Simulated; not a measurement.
Consider CCl2F2.

Input file:

```
crystal:
  lattice:
    - [-2.6604719436, 2.6604719436, 5.6232816522]
    - [2.6604719436, -2.6604719436, 5.6232816522]
    - [2.6604719436, 2.6604719436, -5.6232816522]
  atoms:
    - { symbol: C, position: [0.5, 0.5, 0.0] }
    - { symbol: C, position: [0.25, 0.75, 0.5] }
    - { symbol: Cl, position: [0.375, 0.125, 0.25] }
    - { symbol: Cl, position: [0.875, 0.125, 0.25] }
    - { symbol: Cl, position: [0.875, 0.625, 0.75] }
    - { symbol: Cl, position: [0.875, 0.125, 0.75] }
    - { symbol: F, position: [0.1390851673, 0.6390851673, 0.5] }
    - { symbol: F, position: [0.3890851673, 0.3890851673, 0.0] }
    - { symbol: F, position: [0.6109148327, 0.6109148327, 0.0] }
    - { symbol: F, position: [0.3609148327, 0.8609148327, 0.5] }
kpoints:
  mp_grid: { grid: [8, 8, 8] }
  band_path:
    path:
      - [0.0, 0.0, 0.0]
      - [0.0, 0.0, 0.5]
      - [0.25, 0.25, 0.25]
      - [0.0, 0.5, 0.0]
      - [0.5, 0.5, -0.5]
      - [0.3059599996, 0.6940400004, -0.3059599996]
      - [-0.3059599996, 0.3059599996, 0.3059599996]
      - [-0.1119199991, 0.1119199991, 0.5]
      - [0.5, 0.5, -0.1119199991]
    npoints: 1
hamiltonian:
  xc: r2scan
  dispersion: rvv10
scf:
  occupations: { method: fermi_dirac, width: 0.03 }
  n_extra_bands: 6
output:
  forces: true
  stress: true
  eigenvalues: true
  write_density: true
  write_potential: true
  elf: true
  volumetric_format: npy
```

Run with:

```sh
dft run input.yaml --threads 4 --pin off --max-ram 4608MiB --backend cpu --events-out ev --progress --plain --runs-dir out
```

Below, planes, directions and counts refer to the conventional cell (a = 5.32 Å, b = 5.32 Å, c = 11.25 Å, α = 90.00°, β = 90.00°, γ = 90.00°).

Space group I4₁/amd; a cell that goes back to a database of computed crystals (as listed there, or changed since), not necessarily the ambient phase; started from the BaAg2O2-141 prototype, which need not be the ambient phase.

Theory: DFT, r2SCAN+rVV10, plane waves, PAW.

Q: What will maps of the valence pseudo-density and electron localisation function show?

A: C–F (1.25 Å): ρ at the midpoint is about 3 e/Å³; the ELF peaks at about 0.80 between the atoms (inside overlapping PAW spheres, so only a guide) (a polar covalent bond).
Cl–Cl (2.66 Å): ρ is about 0.28 e/Å³ halfway; the ELF peaks at about 0.80 in the valence shell of Cl, 0.7 Å from its nucleus, and drops to about 0.25 between the two atoms.

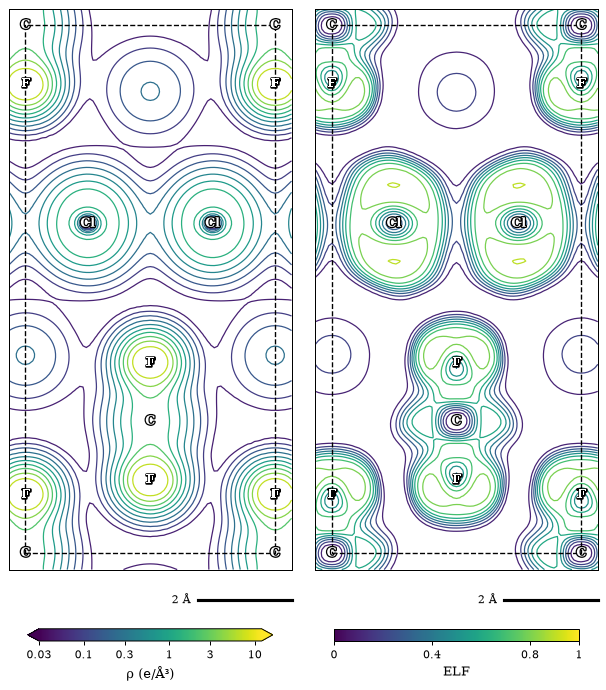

Computed valence pseudo-density and electron localisation function on the (100) plane of the conventional cell, in this order. 

The density is the valence pseudo-density of a PAW calculation; it isn't the true density close to the nuclei.

The r2SCAN+rVV10 single point behind this (10 atoms in its input) took 26 s of wall time on 4 threads of Arm Neoverse V2, with a peak memory of 1.6 GiB. The host was shared, and the program was a development build.
